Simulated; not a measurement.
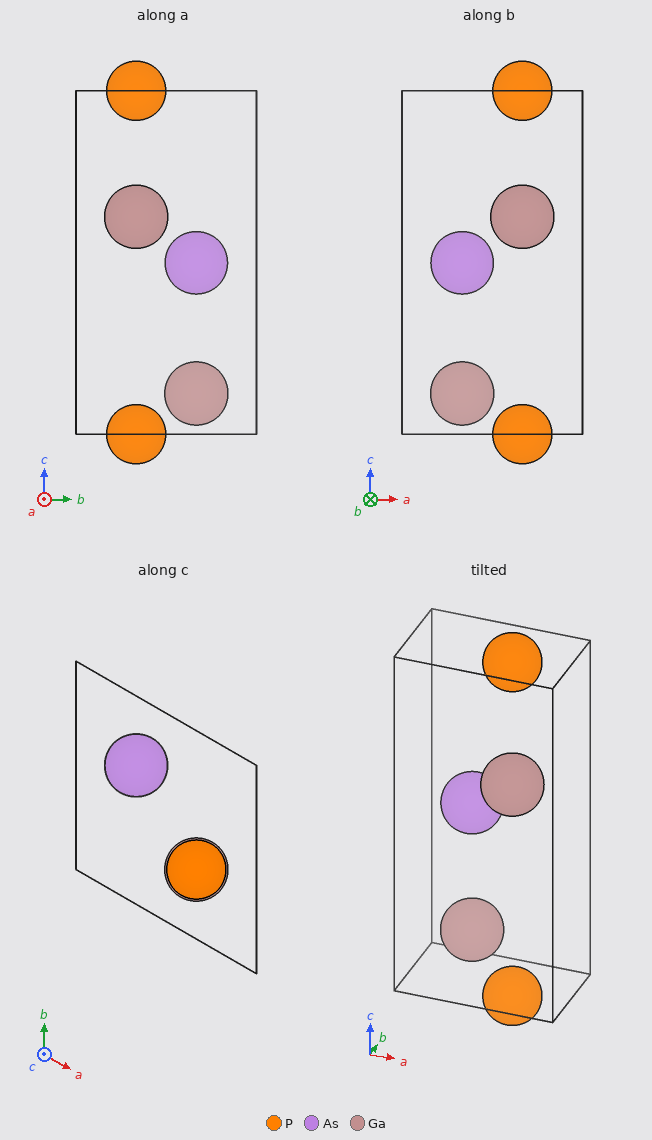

Shown here is a spheres-only view of the crystal, taken along the a axis, along the b axis, along the c axis and slightly off an axis. Atoms at the boundary of the conventional unit cell (the box) are drawn once for each face, edge or corner they touch.

Lattice parameters: a = 3.918 Å, b = 3.918 Å, c = 6.459 Å, α = 90.00°, β = 90.00°, γ = 120.00°.

### Record the structure as a table of Wyckoff sites, with free fractional coordinates to two decimals.

Space group P3m1 (No. 156).
```csv
atom,site,x,y,z
P,1c,0.6667,0.3333,0.00
As,1b,0.3333,0.6667,0.50
Ga,1c,0.6667,0.3333,0.63
Ga,1b,0.3333,0.6667,0.12
```

The cell started as a structure type filled with these elements by a generator (whether the compound takes this form wasn't checked). Earlier steps of the study may have refined or changed the cell and positions. It was run through an electronic-structure code as a DFT input.

The run behind this (4 atoms in its input) took 8.2 min on 2 threads of Arm Neoverse N1. Command: `dft run input.yaml --threads 2 --pin off --max-ram 2211MiB --backend cpu --events-out ev --progress --plain --runs-dir out`. The host was shared with other jobs. The program was a development build.
